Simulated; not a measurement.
## Two runs on Ru

System: Ru (P6₃/mmc, 4 atoms in the cell).
Method of run 1: DFT, r2SCAN, plane waves (500 eV) with PAW, scalar-relativistic, spin-polarised.

Text and figures count atoms from 1; the logs count them from 0 in places.

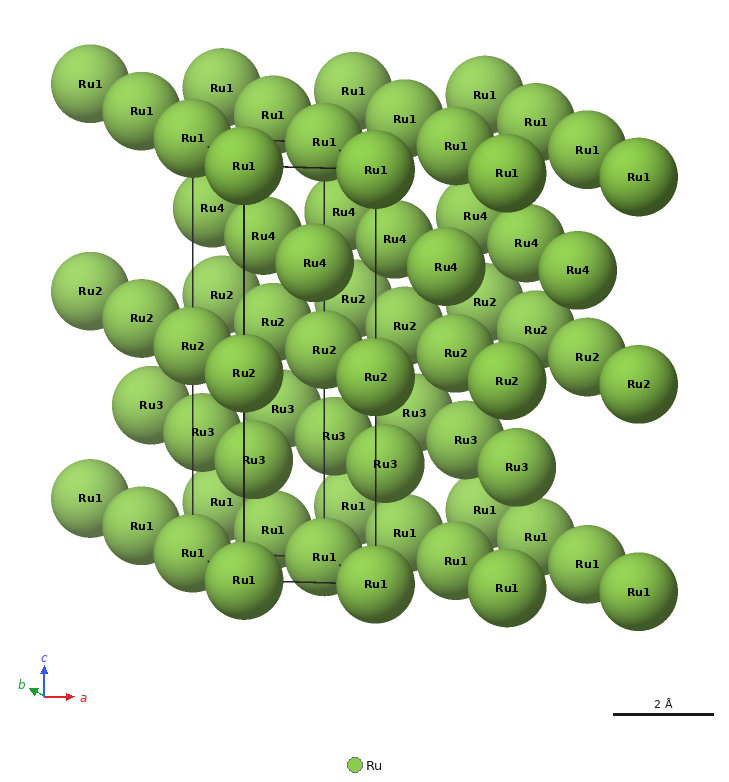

Figure 1. The structure as given in the input (spheres-only view of the cell of the calculation, repeated 3 × 3 × 1, seen slightly off an axis; atoms are numbered from 1 in the order of the input).

### Input, run 1
```yaml
crystal:
  lattice:
    - [2.6550239499, 0.0, 0.0]
    - [-1.327511975, 2.2993181883, 0.0]
    - [0.0, 0.0, 8.5193790897]
  atoms:
    - { symbol: Ru, position: [1.0, 0.0, 0.0], spin: 1.0 }
    - { symbol: Ru, position: [1.0, 0.0, 0.5], spin: 1.0 }
    - { symbol: Ru, position: [0.3333333333, 0.6666666667, 0.25], spin: 1.0 }
    - { symbol: Ru, position: [0.6666666667, 0.3333333333, 0.75], spin: 1.0 }
hamiltonian:
  xc: r2scan
  pseudopotentials:
    kind: paw
    paw:
      Ru: "pseudopotentials/Ru.paw"
basis:
  ecutwfc: 500
  fft_grid_basis: typed
kpoints:
  mp_grid: { grid: [18, 18, 5], shift: [0, 0, 0] }
magnetization:
  spin_polarized: true
scf:
  occupations: { method: fermi_dirac, width: 0.05 }
output:
  stress: true
  write_density: true
  write_potential: true
  elf: true
  volumetric_format: npy
```

Hardware: 2 threads of an x86-64 CPU, shared host.

### Output, shortened to warnings, some set-up lines, iterations and results (run 1)
```
WARN: the starting moments were not kept: the SCF closed with an absolute magnetisation of 8.3e-6 μB, where they sum to 4 μB in size (4 sites). That is at most 0.1 of that sum. Measured as dr2_m measures the in/out step, that magnetisation stands 1.1e-11 eV from none, at or under the dr2_threshold of 1.0e-7 eV: it is no larger than a step whose dr2_m would equal this threshold. The system may …
Basis set: ecut = 500 eV, 1315 PW (Γ), exchange–correlation on 80×80×256 points (64 copies of the dense FFT grid, shifted against one another)
Symmetry: 24 space group operations
k-points: 111 of 1620
Initial density: superposition of atomic densities (chi_scale 0.1, normalization cell)
[...]
SCF iter   1: F=—  HF=-23565.493208 eV  |F-HF|=—  |Δ(HF+E_count)|=         —  Δρ=7.22e-2 (↑7.22e-2 ↓4.94e-2)  dr2=6.59e0  dr2_τ=6.93e-2  dr2_m=2.36e-1  M=2.173 μB ∫|m|=2.179 …
SCF iter   2: F=—  HF=-23562.748169 eV  |F-HF|=—  |Δ(HF+E_count)|=    2.75e0  Δρ=4.48e-2 (↑4.48e-2 ↓3.41e-2)  dr2=2.89e0  dr2_τ=2.87e-2  dr2_m=5.59e-2  M=1.905 μB ∫|m|=1.933 …
SCF iter   3: F=—  HF=-23562.066996 eV  |F-HF|=—  |Δ(HF+E_count)|=   6.81e-1  Δρ=1.14e-2 (↑1.14e-2 ↓1.04e-2)  dr2=1.52e-1  dr2_τ=2.78e-3  dr2_m=2.22e-3  M=1.338 μB ∫|m|=1.446 …
SCF iter   4: F=—  HF=-23562.420731 eV  |F-HF|=—  |Δ(HF+E_count)|=         —  Δρ=1.55e-2 (↑1.53e-2 ↓1.55e-2)  dr2=3.10e-2  dr2_τ=1.23e-2  dr2_m=9.29e-2  M=0.398 μB ∫|m|=0.581 …
SCF iter   5: F=—  HF=-23562.418586 eV  |F-HF|=—  |Δ(HF+E_count)|=   2.15e-3  Δρ=1.17e-2 (↑1.16e-2 ↓1.17e-2)  dr2=1.84e-2  dr2_τ=1.79e-3  dr2_m=5.25e-2  M=0.265 μB ∫|m|=0.412 …
[... 13 lines ...]
SCF iter  19: F=—  HF=-23562.393177 eV  |F-HF|=—  |Δ(HF+E_count)|=   1.23e-8  Δρ=1.04e-6 (↑1.04e-6 ↓7.13e-7)  dr2=5.34e-10  dr2_τ=1.48e-11  dr2_m=2.17e-10  M=-0.000 μB …
SCF iter  20: F=—  HF=-23562.393177 eV  |F-HF|=—  |Δ(HF+E_count)|=   2.35e-9  Δρ=6.93e-7 (↑6.93e-7 ↓5.28e-7)  dr2=1.32e-10  dr2_τ=1.56e-11  dr2_m=1.32e-10  M=-0.000 μB …
SCF iter  21: F=—  HF=-23562.393177 eV  |F-HF|=—  |Δ(HF+E_count)|=  8.19e-10  Δρ=6.99e-7 (↑6.99e-7 ↓5.67e-7)  dr2=1.02e-9  dr2_τ=1.80e-11  dr2_m=7.70e-11  M=-0.000 μB …
SCF iter  22: F=-23562.393177 eV  HF=-23562.393177 eV  |F-HF|=2.66e-10  |Δ(HF+E_count)|=  5.89e-10  Δρ=3.72e-7 (↑3.48e-7 ↓3.72e-7)  dr2=4.27e-10  dr2_τ=6.19e-12  …
SCF 1 converged in 22 iterations: F = -23562.393177 eV  dr2 = 4.27e-10
WARN: the starting moments were not kept: the SCF closed with an absolute magnetisation of 8.3e-6 μB, where they sum to 4 μB in size (4 sites). That is at most 0.1 of that sum. Measured as dr2_m measures the in/out step, that magnetisation stands 1.1e-11 eV from none, at or under the dr2_threshold …
this state was not tested for a lower state beside it, because the mixer in use, unlike msr1, does not test its closes by its own steps (another_mixer; see scf.mixing.algorithm and scf.lower_state_search)
SCF converged after 22 iterations
Magnetization: -0.0000 μB (32.0000 up, 32.0000 down)
Absolute magnetization: 0.0000 μB (∫|ρ↑−ρ↓|, with the PAW one-centre terms)
Spin contamination: 0.0000 ħ² per cell (⟨S²⟩ above its minimum at these occupations)
Per-site moments (μB) at R_I (Å): [(-1.931473809219148e-7, 1.0824455993245057), (-1.931473808530594e-7, 1.0824455993245057), (-1.8423401379544314e-6, 1.0824455993245057), (-1.8423401377580624e-6, 1.0824455993245057)]
Free energy (F): -23562.393177 eV
Harris-Foulkes:  -23562.393177 eV  (|F-HF|=2.66e-10)
Internal energy: -23562.364314 eV  (E = F + TS)
E sigma→0 (E₀):  -23562.378745 eV
Entropy (-TS):   -0.028863 eV (-7.216 meV/atom)
Fermi energy:    24.616914 eV
--- Per-component energies (eV) ---
  E_band       = -202.016636
[...]
```

The input of run 2 differs as follows (lines with − go, lines with + come):
```diff
-    - [2.6550239499, 0.0, 0.0]
-    - [-1.327511975, 2.2993181883, 0.0]
-    - [0.0, 0.0, 8.5193790897]
+    - [2.6176242647, 0.0, 0.0]
+    - [-1.3088121323, 2.2669291108, 0.0]
+    - [0.0, 0.0, 8.3993718496]
```

What does this change do to the results?

With the same functional and potentials, run 2 lies 81.4 meV per atom higher. The pressure goes from 14.96 to 33.88 GPa. The volume per atom goes from 13.00 to 12.46 Å³. The cell is scaled evenly with the atoms at fixed fractional positions, so −ΔP/Δ ln V estimates the bulk modulus midway between the two volumes: about 440 GPa. The SCF takes 20 iterations against 22. The plane waves at Γ go from 1315 to 1255.

### Output, shortened to warnings, some set-up lines, iterations and results (run 2)
```
WARN: the starting moments were not kept: the SCF closed with an absolute magnetisation of 4.1e-6 μB, where they sum to 4 μB in size (4 sites). That is at most 0.1 of that sum. Measured as dr2_m measures the in/out step, that magnetisation stands 2.1e-12 eV from none, at or under the dr2_threshold of 1.0e-7 eV: it is no larger than a step whose dr2_m would equal this threshold. The system may …
Basis set: ecut = 500 eV, 1255 PW (Γ), exchange–correlation on 80×80×256 points (64 copies of the dense FFT grid, shifted against one another)
Symmetry: 24 space group operations
k-points: 111 of 1620
Initial density: superposition of atomic densities (chi_scale 0.1, normalization cell)
[...]
SCF iter   1: F=—  HF=-23565.201743 eV  |F-HF|=—  |Δ(HF+E_count)|=         —  Δρ=7.42e-2 (↑7.42e-2 ↓4.98e-2)  dr2=6.31e0  dr2_τ=6.60e-2  dr2_m=2.63e-1  M=2.096 μB ∫|m|=2.100 …
SCF iter   2: F=—  HF=-23562.382338 eV  |F-HF|=—  |Δ(HF+E_count)|=    2.82e0  Δρ=4.58e-2 (↑4.58e-2 ↓3.38e-2)  dr2=2.69e0  dr2_τ=2.92e-2  dr2_m=6.73e-2  M=1.829 μB ∫|m|=1.851 …
SCF iter   3: F=—  HF=-23561.733517 eV  |F-HF|=—  |Δ(HF+E_count)|=   6.49e-1  Δρ=1.24e-2 (↑1.24e-2 ↓9.95e-3)  dr2=1.61e-1  dr2_τ=2.63e-3  dr2_m=1.76e-3  M=1.271 μB ∫|m|=1.356 …
SCF iter   4: F=—  HF=-23562.107940 eV  |F-HF|=—  |Δ(HF+E_count)|=         —  Δρ=1.63e-2 (↑1.58e-2 ↓1.63e-2)  dr2=2.74e-2  dr2_τ=1.20e-2  dr2_m=9.90e-2  M=0.335 μB ∫|m|=0.470 …
SCF iter   5: F=—  HF=-23562.096131 eV  |F-HF|=—  |Δ(HF+E_count)|=   1.18e-2  Δρ=1.22e-2 (↑1.19e-2 ↓1.22e-2)  dr2=1.65e-2  dr2_τ=1.54e-3  dr2_m=5.53e-2  M=0.224 μB ∫|m|=0.333 …
[... 11 lines ...]
SCF iter  17: F=—  HF=-23562.067756 eV  |F-HF|=—  |Δ(HF+E_count)|=   3.47e-9  Δρ=1.38e-6 (↑1.36e-6 ↓1.38e-6)  dr2=2.67e-9  dr2_τ=7.71e-11  dr2_m=3.65e-10  M=-0.000 μB …
SCF iter  18: F=—  HF=-23562.067756 eV  |F-HF|=—  |Δ(HF+E_count)|=  8.04e-10  Δρ=1.33e-6 (↑1.33e-6 ↓7.37e-7)  dr2=7.55e-10  dr2_τ=4.86e-11  dr2_m=4.05e-10  M=-0.000 μB …
SCF iter  19: F=—  HF=-23562.067756 eV  |F-HF|=—  |Δ(HF+E_count)|=   3.68e-9  Δρ=7.89e-7 (↑7.89e-7 ↓4.20e-7)  dr2=2.58e-10  dr2_τ=1.74e-11  dr2_m=1.49e-10  M=-0.000 μB …
SCF iter  20: F=-23562.067756 eV  HF=-23562.067756 eV  |F-HF|=2.91e-11  |Δ(HF+E_count)|=   1.34e-9  Δρ=2.30e-7 (↑2.30e-7 ↓1.03e-7)  dr2=6.19e-11  dr2_τ=7.46e-13  …
SCF 1 converged in 20 iterations: F = -23562.067756 eV  dr2 = 6.19e-11
WARN: the starting moments were not kept: the SCF closed with an absolute magnetisation of 4.1e-6 μB, where they sum to 4 μB in size (4 sites). That is at most 0.1 of that sum. Measured as dr2_m measures the in/out step, that magnetisation stands 2.1e-12 eV from none, at or under the dr2_threshold …
this state was not tested for a lower state beside it, because the mixer in use, unlike msr1, does not test its closes by its own steps (another_mixer; see scf.mixing.algorithm and scf.lower_state_search)
SCF converged after 20 iterations
Magnetization: -0.0000 μB (32.0000 up, 32.0000 down)
Absolute magnetization: 0.0000 μB (∫|ρ↑−ρ↓|, with the PAW one-centre terms)
Spin contamination: 0.0000 ħ² per cell (⟨S²⟩ above its minimum at these occupations)
Per-site moments (μB) at R_I (Å): [(-7.663652042964513e-7, 1.0671978556214077), (-7.663652043310576e-7, 1.0671978556214075), (9.627885278053135e-7, 1.0671978556214077), (9.627885276050269e-7, 1.0671978556214075)]
Free energy (F): -23562.067756 eV
Harris-Foulkes:  -23562.067756 eV  (|F-HF|=2.91e-11)
Internal energy: -23562.040687 eV  (E = F + TS)
E sigma→0 (E₀):  -23562.054222 eV
Entropy (-TS):   -0.027070 eV (-6.767 meV/atom)
Fermi energy:    25.922255 eV
--- Per-component energies (eV) ---
  E_band       = -127.255522
[...]
```

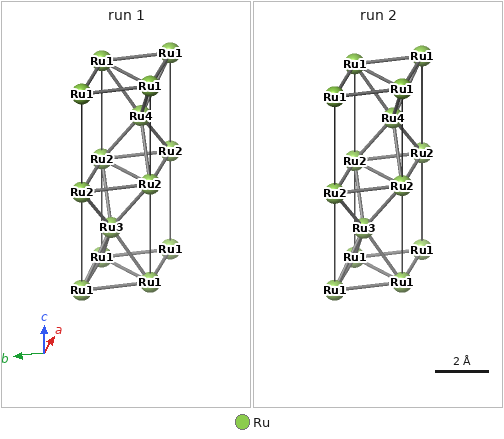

Figure 2. The two input geometries at one scale (ball-and-stick view of the cell of the calculation, seen at an oblique angle). No atom moves by more than 0.005 Å relative to the cell. The volume changes by −4.2 %, with a = b 2.655 → 2.618 Å (−1.4 %), c 8.519 → 8.399 Å (−1.4 %). Among the contacts that change: Ru1–Ru1 2.655 → 2.618 Å, Ru1–Ru3 2.624 → 2.587 Å.

### The two runs side by side

```csv
quantity,run 1,run 2
outcome,converged,converged
free energy per atom (eV),−5890.5983,−5890.5169
"energy per atom, smearing taken to zero (eV)",−5890.5947,−5890.5136
net moment of the cell (μB),0.00,0.00
absolute moment of the cell (μB),0.00,0.00
pressure (GPa),14.96,33.88
volume per atom (Å³),13.00,12.46
SCF iterations,22,20
irreducible k-points,111,111
plane waves at Γ,1315,1255
wall time (shared host),52 s,53 s
```

For both runs: Warnings: starting moments were lost or changed; no lower state was ruled out. For run 1: The cell is under a pressure of 15.0 GPa at this level, so it is not at its volume of zero pressure. For run 2: The cell is under a pressure of 34 GPa at this level, so it is not at its volume of zero pressure.
